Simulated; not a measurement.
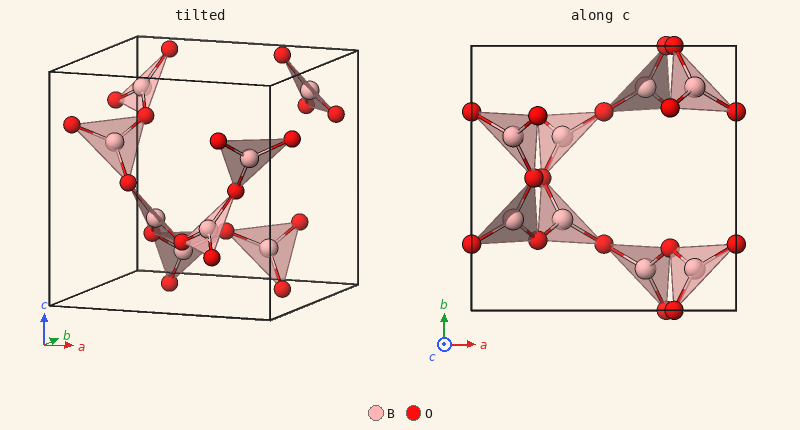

The figure gives a polyhedral picture of the atoms, viewed slightly off an axis and along the c axis. The conventional unit cell is drawn as a box.

B$_{2}$O$_{3}$, space group I2_13 (No. 199), a = 6.911 Å, b = 6.911 Å, c = 6.911 Å, α = 90.00°, β = 90.00°, γ = 90.00°. The model was built from a structure type filled with these elements by a generator (whether the compound takes this form wasn't checked). Earlier steps of the study may have refined or changed the cell and positions. A calculation with the program used it as input.

This one geometry was computed with an electronic-structure code (DFT, plane waves, PAW) at three levels of theory: PBEsol, r2SCAN and PBE.

Question: Which level gives the highest pressure at this volume, and what does that say about its equilibrium volume?

Answer: Highest: PBE (0.0 GPa), which points to the largest equilibrium volume. Lowest, with the smallest volume: r2SCAN (-2.5 GPa). Levels within 0.5 GPa of each other can't be told apart.

Question: How does the band gap change with the level of theory?

Answer: PBE: a gap of 6.03 eV, indirect; PBEsol: a gap of 6.05 eV, indirect; r2SCAN: a gap of 6.73 eV, indirect.

Question: Collect the results in a table.

Answer:
| level | cutoff (eV) | k-mesh of the run's cell | gap (eV) | pressure (GPa) |
| --- | --- | --- | --- | --- |
| PBEsol | 420 | 6×6×6 | 6.05 | -1.3 |
| r2SCAN | 500 | 6×6×6 | 6.73 | -2.5 |
| PBE | 420 | 6×6×6 | 6.03 | 0.0 |

Gaps are taken on the k-mesh, the band path or extra points of each run.

Wall-clock times with 10 atoms in the input: PBE single point, 43 s; PBEsol single point, 44 s; r2SCAN single point, 51 s. They ran on 4 threads of Arm Neoverse V2. Launch command: `dft run input.yaml --threads 4 --pin off --max-ram 8192MiB --backend cpu --events-out ev --progress --plain --runs-dir out`. The times give a sense of scale, and aren't a controlled comparison. The hosts were shared, and the program was a development build.
